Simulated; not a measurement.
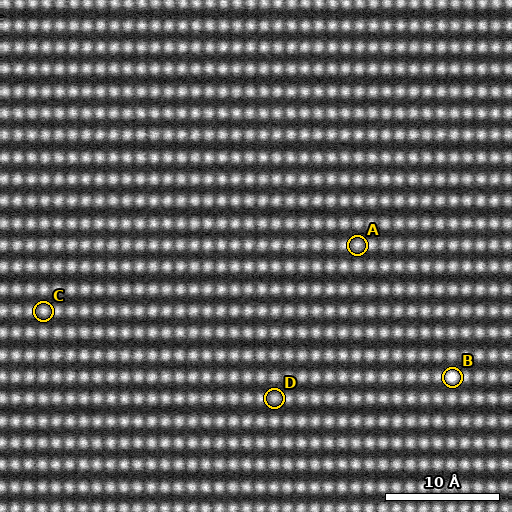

Z-contrast image of Fe (P6_3/mmc, No. 194) along [210]. Simulation: incoherent imaging, intensity Z^1.7 per atom, probe width 0.68 Å, thin sample. The probe carries 25 % of its weight in a tail 2.5 times as wide. The display is stretched by a gamma of 0.65; percentages refer to the linear signal. Shot noise and a slight drift were added.

The sample is 4 repeats (17.0 Å) thick. One point defect was put into the perfect crystal, without relaxing the atoms around it. Brightness is counted from the darkest point of the image. Host structure: the geometry relaxed with DFT PBE, scalar-relativistic, plane waves, PAW; the starting structure was generated, so it need not be a known form of this composition.

Which ringed column holds the defect, and does it scatter more or less than its equals?

B; it scatters more. The column holds 4 atoms (Fe) through the sample, and one Fe atom is replaced by Os, so its peak rises to about 235 % of that of its equals.

Timing: a run of the PBE cell relaxation behind this (6 atoms in its input) took 1.8 min on 2 threads of Arm Neoverse V2. Launch command: `dft run input.yaml --threads 2 --pin off --max-ram 4096MiB --backend cpu --events-out ev --progress --plain --runs-dir out`. The host was shared, so the time is rough. The program was a development build.
